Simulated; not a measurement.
**Single-point calculation, with input and output: NiSi2**

System: NiSi2 (I4/mmm, 3 atoms in the cell).
Method: DFT, PBE, PAW with the program's default frozen-core files, scalar-relativistic, no spin polarisation.

It belongs to a series of runs on one base structure; here: volume scaled by 0.8, PAW files. Figures and captions count atoms from 1; the log counts them from 0 in places.

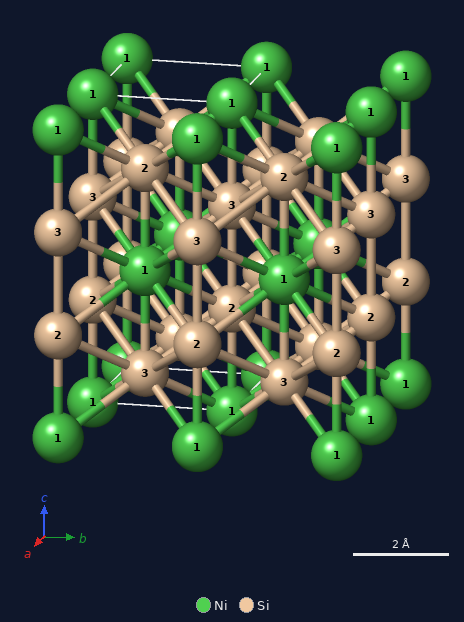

The input geometry (ball-and-stick view of the cell 2 times as large as that of the calculation, set on its symmetry axes, repeated 2 × 2 × 1, seen slightly off an axis; atoms are numbered from 1 in the order of the input).

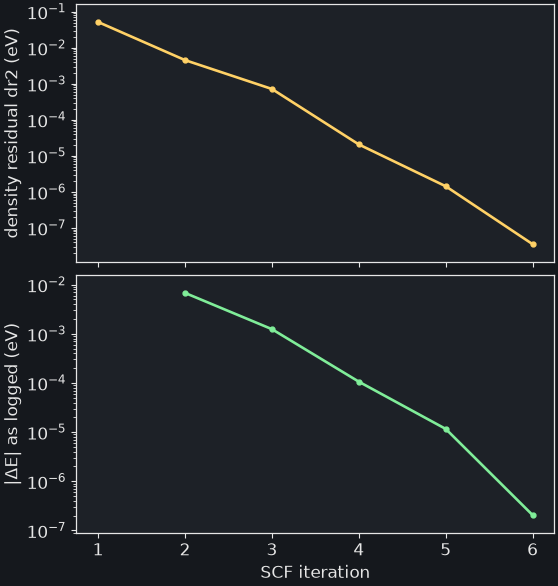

Convergence of the self-consistent field: density residual dr2 and size of the energy change against the SCF iteration. The residual falls at every step.

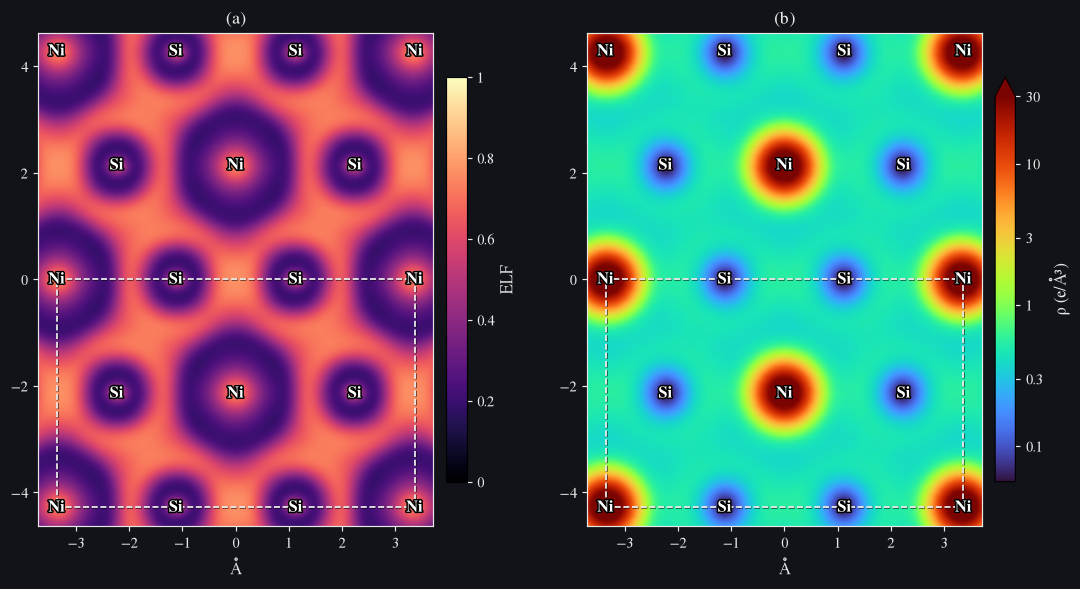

(a) ELF; (b) valence electron density on the (11̄0) plane of the conventional cell. Atoms in the plane: Ni and Si. Si–Ni (2.24 Å): ρ is about 0.54 e/Å³ halfway; the ELF is about 0.40 at the midpoint. Si–Si (2.25 Å): ρ is about 0.55 e/Å³ halfway, a local maximum along the line; the ELF peaks at about 0.75 between the atoms (a covalent bond). Si–Si (2.41 Å): ρ is about 0.46 e/Å³ halfway, a local maximum along the line; the ELF peaks at about 0.75 between the atoms, which marks a shared electron pair. Si–Ni (2.42 Å): the density is about 0.41 e/Å³ at the midpoint; the ELF is about 0.45 at the midpoint. Away from the nuclei the density in this plane falls to 0.38 e/Å³ at its lowest. The strong features right at Ni lie inside the PAW spheres (semicore, d or f shells) and say nothing about bonding. The plotted fields are those of the smooth pseudo-waves, so they aren't physical inside the PAW spheres.

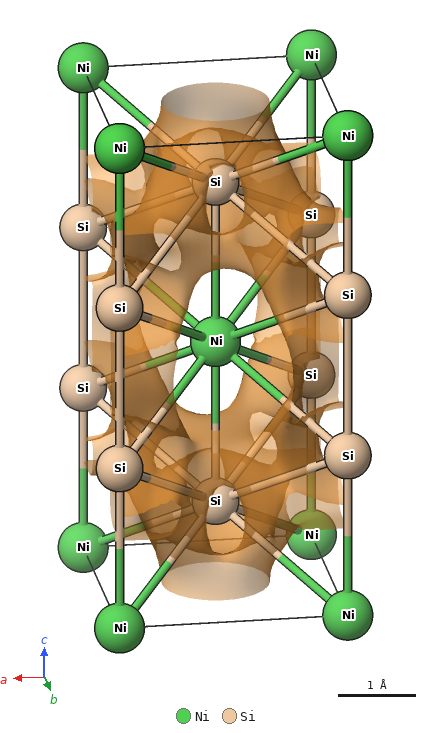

Isosurface of the ELF at 0.55 (orange), seen at an oblique angle. Only the valence region is drawn (cores and ρ < 0.01 e/Å³ removed). Sticks mark near contacts. The outline is the cell set on symmetry axes. Profiles from the grid: Si–Ni (2.24 Å): the ELF is about 0.40 at the midpoint. Si–Si (2.25 Å): the ELF peaks at about 0.75 between the atoms (a shared electron pair).

These pictures come from the run below.

Input file:
```yaml
crystal:
  lattice:
    - [-1.5151623001, 1.5151623001, 3.3616764214]
    - [1.5151623001, -1.5151623001, 3.3616764214]
    - [1.5151623001, 1.5151623001, -3.3616764214]
  atoms:
    - { symbol: Ni, position: [0.0, 0.0, 0.0] }
    - { symbol: Si, position: [0.3327084707, 0.3327084707, 0.0] }
    - { symbol: Si, position: [-0.3327084707, -0.3327084707, 0.0] }
kpoints:
  mp_grid: { grid: [14, 14, 14] }
scf:
  occupations: { method: fermi_dirac, width: 0.05 }
hamiltonian:
  xc: pbe
  pseudopotentials: { kind: paw }
output:
  forces: true
  stress: true
  eigenvalues: true
  populations: true
  write_density: true
  write_potential: true
  elf: true
  volumetric_format: npy
```

Command:
```bash
dft run input.yaml --threads 1 --pin off --max-ram 3072MiB --backend cpu --events-out ev --progress --plain --runs-dir out
```

The program's output:
```
Engine: dft, x86_64-unknown-linux-gnu
Pseudopotentials: kind: paw
Pseudopotential: Ni, paw, valence charge 18, recommended cutoff 420 eV (normal), Ni.paw
Pseudopotential: Si, paw, valence charge 4, recommended cutoff 420 eV (normal), Si.paw
Functional definition: PBE
  parameter kappa = 0.804
  parameter beta = 0.06672455060314922
  exchange = pbe_x(kappa = kappa, mu = beta*pi^2/3)
  correlation = pbe_c(beta = beta)
Crystal: 3 atoms, lattice volume = 30.870 Å³
Basis set: ecut = 420 eV, 607 PW (Γ), exchange–correlation on 54×54×54 points (8 copies of the dense FFT grid, shifted against one another)
Bands: 17, of which v1, the nominal top of the filled ones, is band 13 counted from 1 (12 counted from 0)
Symmetry: 16 space group operations
Space group: I4/mmm (ITA 139), of the structure as read, at distance tolerance 3.1e-5 Å
k-points: 244 of 2744
Non-local potential: Ni, projectors of the file, l = 0: 3, l = 1: 2, l = 2: 3, l = 3: 1
Non-local potential: Si, projectors of the file, l = 0: 2, l = 1: 2, l = 2: 2
PAW form: soft (Blöchl's): semilocal exchange-correlation on the pseudo side does not see the compensation charge
PAW one-centre angular grid: Ni, 590 points (default); XC on 64 Gauss nodes
PAW one-centre angular grid: Si, 110 points (default); XC on 64 Gauss nodes
Initial density: superposition of atomic densities (neutral atoms: chi_scale 0, normalization atom), corrected by the library's trained network
Initial wavefunctions: pseudopotential atomic-orbital guess
Functional: x = pbe(κ = 0.804, μ = 0.2195149727645171), c = pbe(β = 0.06672455060314922)
SCF iter   1: F=—  HF=-7110.329567 eV  |F-HF|=—  |Δ(HF+E_count)|=         —  Δρ=1.73e-2  dr2=5.17e-2  ethr=1.77e-3  ⟨swp⟩=5.3  Hψ=21514  notcnv=0
preconditioner: auto → Kerker (q_TF=auto, 2.651 Å⁻¹)  [metal: Δε(μ)=0.002 eV  Ē_g=8.939 eV  σ=0.050 eV  W_gap=0.01  n_scr=10 (ndim 8)  ℏωp=28.4 eV  f_vac=0.000  D(μ)=2.01/eV (n_scr^D=14)]
SCF iter   2: F=—  HF=-7110.322793 eV  |F-HF|=—  |Δ(HF+E_count)|=   6.77e-3  Δρ=5.27e-3  dr2=4.53e-3  ethr=1.99e-4  ⟨swp⟩=2.0  Hψ=6939  notcnv=0  defer=1
SCF iter   3: F=—  HF=-7110.321554 eV  |F-HF|=—  |Δ(HF+E_count)|=   1.24e-3  Δρ=1.69e-3  dr2=7.16e-4  ethr=1.74e-5  ⟨swp⟩=1.1  Hψ=4234  notcnv=0  defer=1
SCF iter   4: F=—  HF=-7110.321448 eV  |F-HF|=—  |Δ(HF+E_count)|=   1.06e-4  Δρ=3.28e-4  dr2=2.07e-5  ethr=2.75e-6  ⟨swp⟩=2.3  Hψ=5844  notcnv=0  defer=1
SCF iter   5: F=—  HF=-7110.321460 eV  |F-HF|=—  |Δ(HF+E_count)|=   1.16e-5  Δρ=8.31e-5  dr2=1.43e-6  ethr=7.95e-8  ⟨swp⟩=2.1  Hψ=6559  notcnv=0  defer=1
SCF iter   6: F=-7110.321460 eV  HF=-7110.321460 eV  |F-HF|=1.11e-8  |Δ(HF+E_count)|=   2.05e-7  Δρ=1.33e-5  dr2=3.53e-8  ethr=3.85e-10  ⟨swp⟩=6.2  Hψ=27817  notcnv=0
SCF 1 converged in 6 iterations: F = -7110.321460 eV  dr2 = 3.53e-8
  greatest PAW one-centre occupation: 1.001 electrons in one spin orbital (limit 2), on the Ni atom at site 0 (counted from 0), in its partial waves of l = 1
SCF converged after 6 iterations
Free energy (F): -7110.321460 eV
Harris-Foulkes:  -7110.321460 eV  (|F-HF|=1.11e-8)
Internal energy: -7110.305304 eV  (E = F + TS)
E sigma→0 (E₀):  -7110.313382 eV
Entropy (-TS):   -0.016156 eV (-5.385 meV/atom)
Fermi energy:    17.996178 eV
--- Per-component energies (eV) ---
  E_band       = -233.289389
  E_kinetic    = 384.752568
  E_local      = -4485.132858  (includes V_loc(G=0)·N_el)
  E_nonlocal   = 689.351847
  E_hartree    = 1962.603384
  E_xc         = -204.169093
  E_vxc        = -214.916950  (∫ρ·V_xc dr)
  E_paw        = -2656.849609  (= ΣΔE_a)
  E_vpaw       = -532.544375  (= ΣTr[D̂ρ^β])
  E_aug_tail   = 0.000474  (compensation charges beyond the density's cutoff)
  E_ewald      = -2800.862018
  E_smearing   = -0.016156  (= −TS)
  E_closure    = -0.000000  (closes the sum)
  Σ components = -7110.321460   (vs F -7110.321460, Δ=0.00e0)
--- Forces (eV/Å), atoms counted from 1 ---
  atom   1  Ni     0.00000000     0.00000000     0.00000000
  atom   2  Si     0.00000000     0.00000000    -0.00135230
  atom   3  Si    -0.00000000    -0.00000000     0.00135230
  max |Σ_I F_I| component: 1.39e-17 eV/Å
--- Stress (GPa, compression-positive) ---
       49.698749       0.000000       0.000000
        0.000000      49.698749       0.000000
        0.000000       0.000000      49.723990
  P = ⅓ Tr σ = 49.7072 GPa (497.072 kbar)
--- Band table (eV; the first three rows and the last of 244) ---
  k-point 0: bands = ["-86.6753", "-47.3141", "-46.9940", "-46.9940", "1.5420", "10.8550", "13.3550", "13.3550", "13.6380", "14.7287", "14.7843", "17.5555", "19.7910", "19.7910", "20.1573", "20.1573", "20.4503"]
  k-point 1: bands = ["-86.6752", "-47.3140", "-46.9946", "-46.9946", "1.7044", "10.9481", "13.1239", "13.1960", "13.6256", "14.6376", "14.9028", "17.3722", "18.7703", "18.8890", "19.8134", "20.0852", "21.9987"]
  k-point 2: bands = ["-86.6751", "-47.3137", "-46.9963", "-46.9962", "2.1878", "11.1882", "12.5193", "12.8869", "13.6010", "14.1817", "15.0939", "17.0609", "17.9749", "18.0774", "19.0093", "20.0040", "24.2852"]
  k-point 243: bands = ["-86.6753", "-47.3150", "-46.9940", "-46.9940", "4.0134", "5.5950", "13.1425", "13.2849", "14.4230", "14.4230", "14.8620", "15.7327", "15.7327", "20.9242", "20.9327", "27.2033", "27.4139"]
--- Löwdin populations: 3 sites ---
  site symbol       q [e]
     0     Ni     17.4367
     1     Si      4.1077
     2     Si      4.1077
  spilling = 0.013381 (of n_electrons = 26.000000)
```

File populations.tsv:
```
# site	symbol	l	j	q
# orbitals = lowdin
# n_electrons = 26.000000
# spilling = 0.013381
0	Ni	0_3S	-	1.984050
0	Ni	0_4S	-	0.507700
0	Ni	1_3P	-	5.994886
0	Ni	2_3D	-	8.950060
1	Si	0_3S	-	1.184290
1	Si	1_3P	-	2.923410
2	Si	0_3S	-	1.184290
2	Si	1_3P	-	2.923410
```

File rho_z.tsv:
```
# z_ang	rho[e/angstrom^3]
# format = dft-planar-average/11
# lattice	-1.515162300	1.515162300	3.361676421
# lattice	1.515162300	-1.515162300	3.361676421
# lattice	1.515162300	1.515162300	-3.361676421
# sites	3
# site	28	0.000000000	0.000000000	0.000000000
# site	14	0.000000000	0.000000000	2.236916442
# site	14	0.000000000	0.000000000	-2.236916442
0.000000	1.975494e0
0.147649	1.895491e0
0.295297	1.681373e0
0.442946	1.396161e0
0.590595	1.107776e0
0.738244	8.624617e-1
0.885892	6.771599e-1
1.033541	5.474695e-1
1.181190	4.602175e-1
1.328838	4.024733e-1
1.476487	3.647957e-1
1.624136	3.408573e-1
1.771784	3.265677e-1
1.919433	3.197752e-1
2.067082	3.197752e-1
2.214731	3.265677e-1
2.362379	3.408573e-1
2.510028	3.647957e-1
2.657677	4.024733e-1
2.805325	4.602175e-1
2.952974	5.474695e-1
3.100623	6.771599e-1
3.248271	8.624617e-1
3.395920	1.107776e0
3.543569	1.396161e0
3.691218	1.681373e0
3.838866	1.895491e0
```

File v_z.tsv:
```
# z_ang	v_es[eV]	v_tot[eV]
# format = dft-planar-average/11
# xc	pbe
# density_cutoff_ev	1680
# datasets	Ni=:simpson_from_first_knot:soft	Si=:simpson_from_first_knot:soft
# lattice	-1.515162300	1.515162300	3.361676421
# lattice	1.515162300	-1.515162300	3.361676421
# lattice	1.515162300	1.515162300	-3.361676421
# sites	3
# site	28	0.000000000	0.000000000	0.000000000
# site	14	0.000000000	0.000000000	2.236916442
# site	14	0.000000000	0.000000000	-2.236916442
0.000000	-6.770935e0	-2.152709e1
0.147649	-6.462846e0	-2.116099e1
0.295297	-5.553887e0	-2.007626e1
0.442946	-4.088451e0	-1.832062e1
0.590595	-2.139366e0	-1.598020e1
0.738244	1.954229e-1	-1.317104e1
0.885892	2.792340e0	-1.005494e1
1.033541	5.499737e0	-6.857729e0
1.181190	8.132641e0	-3.832698e0
1.328838	1.048453e1	-1.187824e0
1.476487	1.236887e1	9.345626e-1
1.624136	1.369015e1	2.451388e0
1.771784	1.448190e1	3.369277e0
1.919433	1.484921e1	3.787884e0
2.067082	1.484921e1	3.787884e0
2.214731	1.448190e1	3.369277e0
2.362379	1.369015e1	2.451388e0
2.510028	1.236887e1	9.345626e-1
2.657677	1.048453e1	-1.187824e0
2.805325	8.132641e0	-3.832698e0
2.952974	5.499737e0	-6.857729e0
3.100623	2.792340e0	-1.005494e1
3.248271	1.954229e-1	-1.317104e1
3.395920	-2.139366e0	-1.598020e1
3.543569	-4.088451e0	-1.832062e1
3.691218	-5.553887e0	-2.007626e1
3.838866	-6.462846e0	-2.116099e1
```

Key numbers:

| quantity | value |
| --- | --- |
| outcome | converged |
| space group (tolerance 0.01 Å) | I4/mmm (139) |
| electrons treated | 26 |
| free energy | −7110.3215 eV |
| Fermi energy | 17.996 eV |
| pressure | 49.71 GPa |
| largest force (length of the vector) | 0.001 eV/Å |
| hardware | 1 thread of Intel Xeon (Granite Rapids), 32 GiB of memory available, shared host |
| wall time | 5.1 s |
| peak memory | 0.45 GiB |

Remarks:

The run has no spin polarisation, so a magnetic state may lie lower. The cell is under a pressure of 50 GPa at this level, so it is not at its volume of zero pressure.
